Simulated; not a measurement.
**VF$_{2}$: density, localisation and related maps**

```yaml
crystal:
  lattice:
    - [4.95428, -4.95428, 0.00000]
    - [4.95428, 4.95428, 0.00000]
    - [0.00000, 0.00000, 3.34625]
  atoms:
    - { symbol: V, position: [0.00000, 0.00000, 0.00000] }
    - { symbol: V, position: [0.50000, 0.50000, 0.00000] }
    - { symbol: V, position: [0.50000, 0.00000, 0.50000] }
    - { symbol: V, position: [0.00000, 0.50000, 0.50000] }
    - { symbol: F, position: [0.00000, 0.30605, 0.00000] }
    - { symbol: F, position: [0.50000, 0.80605, 0.00000] }
    - { symbol: F, position: [0.50000, 0.19395, 0.00000] }
    - { symbol: F, position: [0.00000, 0.69395, 0.00000] }
    - { symbol: F, position: [0.80605, 0.00000, 0.50000] }
    - { symbol: F, position: [0.30605, 0.50000, 0.50000] }
    - { symbol: F, position: [0.19395, 0.00000, 0.50000] }
    - { symbol: F, position: [0.69395, 0.50000, 0.50000] }
```

Space group P4₂/mnm (the run itself found Cmmm); built by placing these elements on a known structure type; Hubbard U of 6.54 eV on V d only; spin-polarised.

Computed with DFT, PAW plane waves, PBE+U.

Core electrons are frozen (PAW), and the valence fields are smoothed inside the atomic spheres.

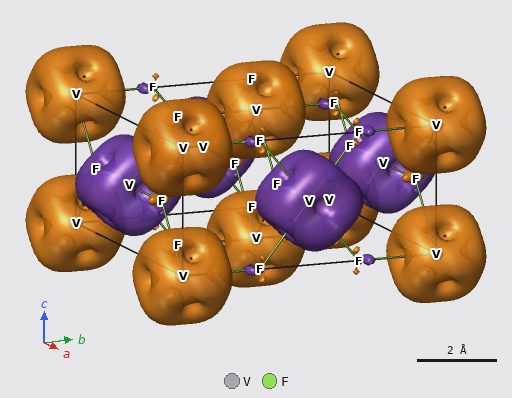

Figure 1. Isosurfaces of the spin density at +0.05 (orange) and −0.05 e/Å³ (purple), seen slightly off an axis. Sticks mark near contacts.

Where is the spin, and how is it ordered?

The largest spin moments sit on V: +2.3 μB (×2) and −2.3 μB (×2) in one cell of 12 atoms: antiferromagnetic in this solution, which needn't be the ground state, with nearest magnetic neighbours parallel and the sign changing further off. The cell of the calculation (6 atoms) carries 0.0 μB of net spin moment.

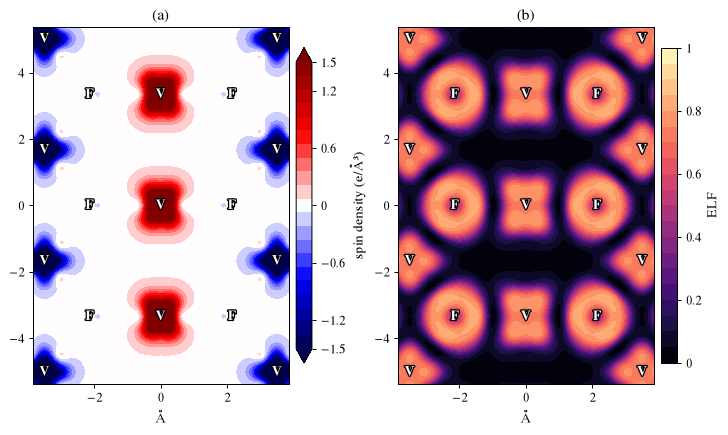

Figure 2. (a) magnetisation density (up minus down); (b) electron localisation function on the (100) plane of the cell of the magnetic structure.

Interpret the plot.

Atoms in the plane: V and F.
V–F (2.14 Å): the ELF peaks at about 0.80 in the valence shell of F, 0.6 Å from its nucleus, and is about 0.05 at the midpoint: no shared electron pair shows on this line.
The features right at V lie inside the PAW spheres, where the map follows smoothed inner orbitals and isn't to be read closely.

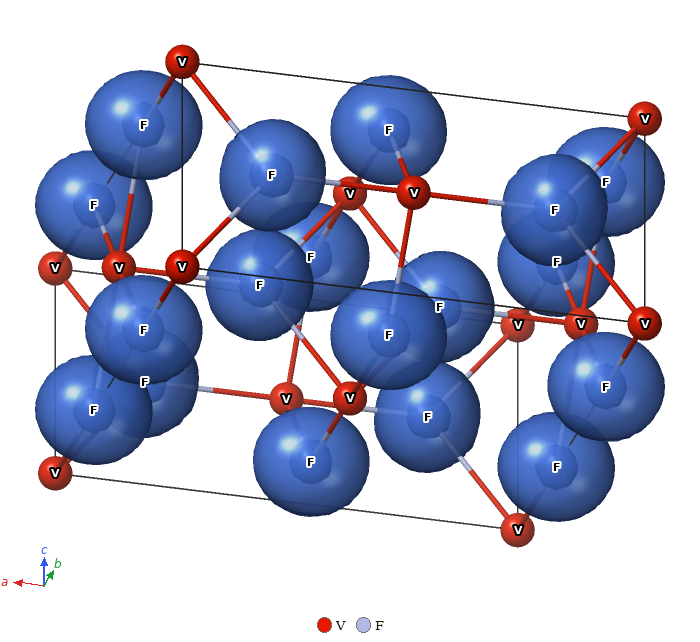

Figure 3. Isosurface of the electron localisation function at 0.7 (blue), seen at an oblique angle. Only the valence region is drawn (cores and ρ < 0.01 e/Å³ removed). Sticks mark near contacts.

Identify the bonds, lone pairs and shells in this picture.

The ELF exceeds this value in eight regions wrapped around F (the valence shell of each), counted in one cell of 12 atoms. Regions shared between cells count once.

Metal or insulator at this level of theory?

It is gapped, with a Kohn–Sham gap of 4.5 eV at the computed k-points, an upper bound to the gap of this method.

Which way does charge flow, and how much by Bader's partition?

Electrons move from V towards F. Bader charges: V +1.67 and F −0.83 e.

Cost: the run behind this (6 atoms in its input) needed 87 s of wall time on 2 threads (processor not recorded). The command was `dft run input.yaml --threads 2 --pin off --max-ram 4096MiB --backend cpu --events-out ev --progress --plain --runs-dir out`. The program was a development build.
